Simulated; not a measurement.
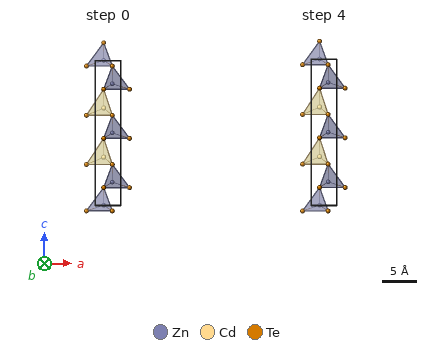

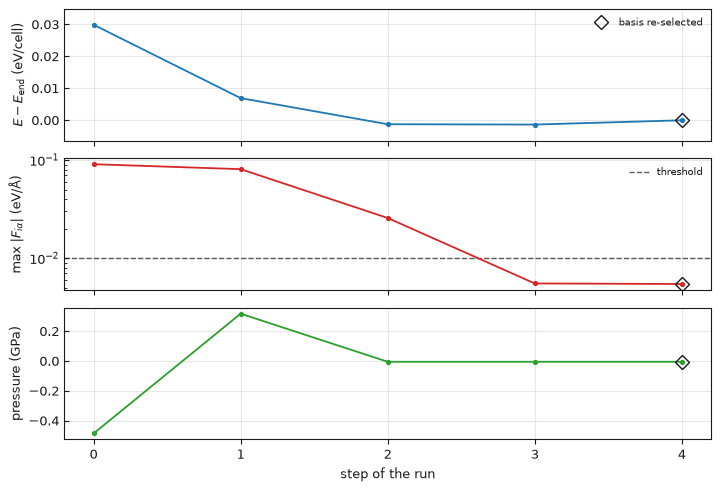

First and last geometry of a relaxation of solid Zn2CdTe3 (a generated structure, set up in P3m1), with the history of the run. A polyhedral model of the cell of the calculation, seen along the b axis.

Level of theory: DFT PBE, scalar-relativistic, plane waves, PAW.

Input file:
```yaml
crystal:
  lattice:
    - [4.5106837951, 0.0, 0.0]
    - [-2.2553418976, 3.906366755, 0.0]
    - [0.0, 0.0, 21.8958419163]
  atoms:
    - { symbol: Zn, position: [0.3333333333, 0.6666666667, 0.0015023007] }
    - { symbol: Zn, position: [0.6666666667, 0.3333333333, 0.1616911563] }
    - { symbol: Zn, position: [0.6666666667, 0.3333333333, 0.5011495521] }
    - { symbol: Zn, position: [0.6666666667, 0.3333333333, 0.8409241982] }
    - { symbol: Cd, position: [0.3333333333, 0.6666666667, 0.3335845146] }
    - { symbol: Cd, position: [0.3333333333, 0.6666666667, 0.6730352068] }
    - { symbol: Te, position: [0.3333333333, 0.6666666667, 0.1233849596] }
    - { symbol: Te, position: [0.3333333333, 0.6666666667, 0.463312478] }
    - { symbol: Te, position: [0.3333333333, 0.6666666667, 0.8027461312] }
    - { symbol: Te, position: [0.6666666667, 0.3333333333, 0.2831831381] }
    - { symbol: Te, position: [0.6666666667, 0.3333333333, 0.6226773519] }
    - { symbol: Te, position: [0.6666666667, 0.3333333333, 0.9628080127] }
basis:
  ecutwfc: 420
kpoints:
  mp_grid: { grid: [6, 6, 2] }
hamiltonian:
  xc: pbe
scf:
  occupations: { method: gaussian, width: 0.02 }
output:
  forces: true
  stress: true
  eigenvalues: true
relax:
  adjacent_minimum: "off"
  f_tol: 0.01
  max_steps: 80
  cell: { stress_tol: 0.05 }
```

Launched with:
```bash
dft run input.yaml --threads 4 --pin off --max-ram 8192MiB --backend cpu --events-out ev --progress --plain --runs-dir out
```

Q: What do the curves and the structures tell?

A: It converged. After 3 accepted moves (4 points after the start) the energy has fallen by 29.9 meV per cell of the calculation. Largest force component: 0.091 eV/Å at the start, 0.0055 eV/Å at the end. The pressure goes from −0.49 to 0.00 GPa. At 1 point the geometry stayed and the basis and grid were re-selected for the new cell (energy shift of 1.3 meV per cell of the calculation at most each time). The largest moves relative to the cell, 0.011 Å, are those of Cd6 and Te8. Cd6 goes along +c. By element the largest moves are Cd 0.011 Å, Te 0.011 Å, Zn 0.007 Å. Cell: a = b 4.511 → 4.457 Å (−1.2 %), c 21.896 → 22.111 Å (+1.0 %). Volume −1.4 %. Among the contacts that change: Zn1–Te12 2.739 → 2.715 Å, Zn3–Te8 2.733 → 2.711 Å, Cd5–Te10 2.828 → 2.811 Å, Zn4–Te12 2.669 → 2.686 Å. The space group stays P3m1 (No. 156). Cost: 83 s on 4 threads of AMD EPYC 7R43 64-Core Processor (Zen 3) (shared host), peak memory 1.4 GiB.
